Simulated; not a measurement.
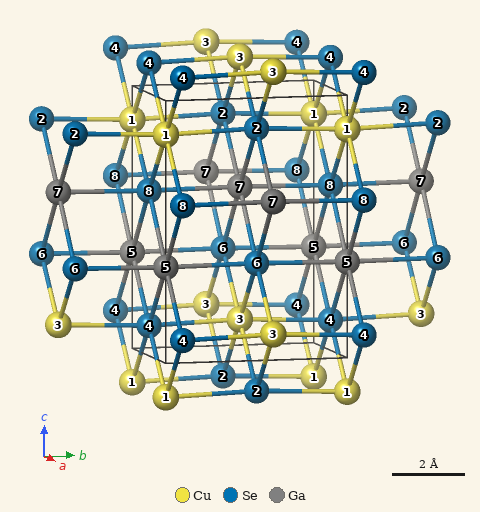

Crystalline GaCuSe$_{2}$ (a generated structure, set up in Pmmn), before the relaxation. Style: ball-and-stick. Shown: the cell of the calculation, slightly off an axis.

Computed with DFT, r2SCAN+rVV10, plane waves, PAW.

The input:
```yaml
crystal:
  lattice:
    - [3.6917465144, 0.0, 0.0]
    - [0.0, 5.2209720343, 0.0]
    - [0.0, 0.0, 7.3634493746]
  atoms:
    - { symbol: Cu, position: [0.0, 0.0, 0.8712160276] }
    - { symbol: Se, position: [0.0, 0.5, 0.8845834884] }
    - { symbol: Cu, position: [0.5, 0.5, 0.1287839724] }
    - { symbol: Se, position: [0.5, 0.0, 0.1154165116] }
    - { symbol: Ga, position: [0.0, 0.0, 0.3660987926] }
    - { symbol: Se, position: [0.0, 0.5, 0.3707999203] }
    - { symbol: Ga, position: [0.5, 0.5, 0.6339012074] }
    - { symbol: Se, position: [0.5, 0.0, 0.6292000797] }
kpoints:
  mp_grid: { grid: [6, 4, 4] }
hamiltonian:
  xc: r2scan
  dispersion: rvv10
scf:
  occupations: { method: fermi_dirac, width: 0.03 }
relax:
  f_tol: 0.01
  cell: {}
  max_steps: 120
```

Run as
```bash
dft run input.yaml --threads 4 --pin off --max-ram 4608MiB --backend cpu --events-out ev --progress --plain --runs-dir out
```

Predict the outcome.

Answer. After 4 accepted moves (5 points after the start) the energy has fallen by 39.6 meV per cell of the calculation. The largest force component goes from 0.35 to 0.0046 eV/Å. The pressure goes from 1.13 to −0.01 GPa. The SCF was repeated once at an unchanged geometry on a basis and grid sized afresh for the cell, which shifted the energy by 0.6 meV per cell of the calculation at most. The largest moves relative to the cell, 0.050 Å, are those of Se6 and Se8. Se6 goes along +c. Largest moves by element: Se 0.050 Å, Ga 0.007 Å. Cu stays in place. The volume changes by +1.3 %, with a 3.692 → 3.714 Å (+0.6 %), b 5.221 → 5.230 Å (+0.2 %), c 7.363 → 7.404 Å (+0.6 %). Some distances before and after: Cu1–Se8 2.566 → 2.616 Å, Cu1–Se4 2.577 → 2.626 Å, Se2–Ga7 2.610 → 2.587 Å, Ga5–Se8 2.676 → 2.661 Å. Bond angles that change, for instance: Se6–Ga5–Se6 178.5° → 176.0°, Ga7–Se8–Ga7 178.5° → 176.0°, Se4–Cu3–Se4 175.7° → 177.8°. The space group stays Pmmn (No. 59).

Step by step:

```tsv
step	E − E(0), meV/atom	largest force component, eV/Å	pressure, GPa	volume, Å³/atom	note
0	0.00	0.3472	1.13	17.741	
1	-4.36	0.0967	0.12	17.947	
2	-4.78	0.0107	0.00	17.979	
3	-4.85	0.0057	-0.01	17.980	
4	-4.87	0.0046	-0.01	17.980	
5	-4.95	0.0046	-0.01	17.980	same geometry, new basis
```

Final geometry:

```
CELL_PARAMETERS angstrom
3.71436 0.00000 0.00000
0.00000 5.23020 0.00000
0.00000 0.00000 7.40413
ATOMIC_POSITIONS crystal
Cu 0.00000 0.00000 0.87124
Se 0.00000 0.50000 0.87810
Cu 0.50000 0.50000 0.12876
Se 0.50000 0.00000 0.12190
Ga 0.00000 0.00000 0.36509
Se 0.00000 0.50000 0.37756
Ga 0.50000 0.50000 0.63491
Se 0.50000 0.00000 0.62244
```

After the run, drawn alike:

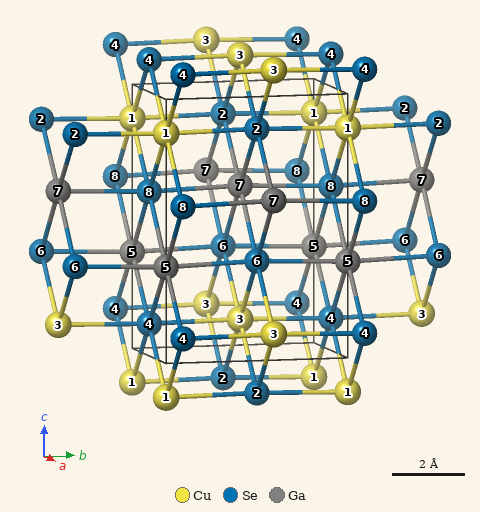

Timing: the r2SCAN+rVV10 relaxation behind this (8 atoms in its input) took 1.9 min of wall time on 4 threads of AMD EPYC 7R43 (Zen 3), with a peak memory of 1.3 GiB. The host was shared, so the time is rough. The program was a development build.
